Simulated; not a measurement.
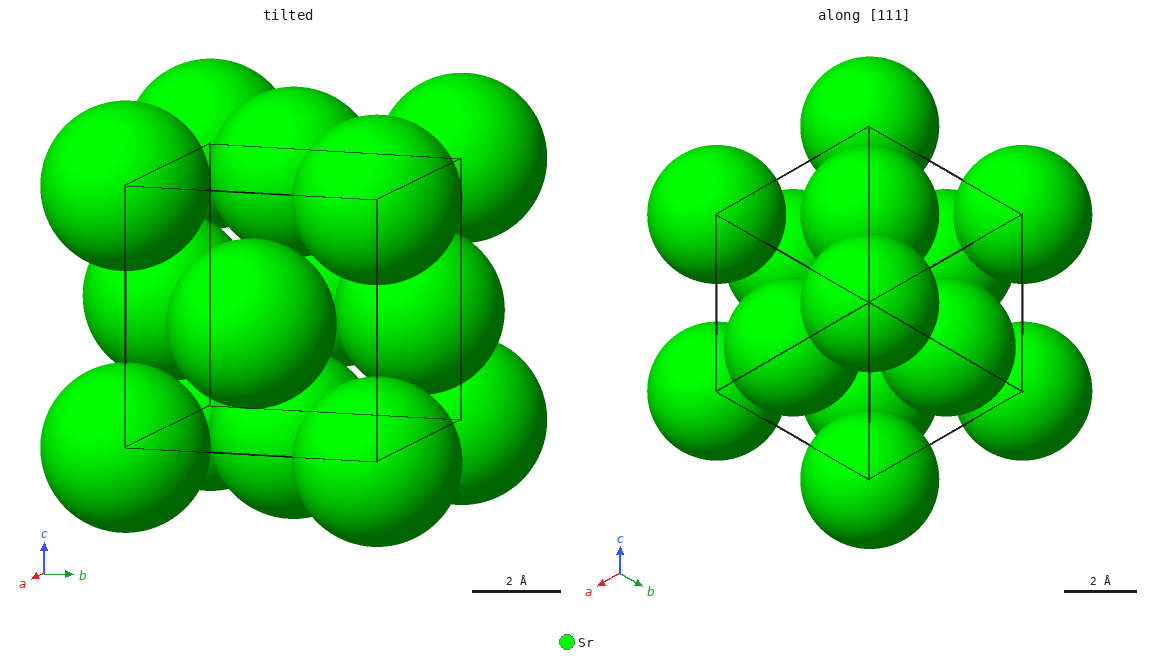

View slightly off an axis and along [111], drawn as a space-filling model. The conventional unit cell is outlined; an atom on or near a face, edge or corner is repeated at each equivalent position.

Describe the crystal.

The element is strontium. The atoms follow space group Fm-3m (No. 225); the Bravais lattice is face-centred cubic. The arrangement is known as face-centred cubic (Cu type). The cell holds four atoms. About every Sr there are twelve Sr in a cuboctahedral arrangement at about 4.3 Å.

The model was built from the standard structure of this element. The cell was then set to another volume. It went into a calculation with the program.

Cost: a run of the PBE single point behind this took 1.8 s of wall time on 2 threads (processor not recorded). The program was a development build.
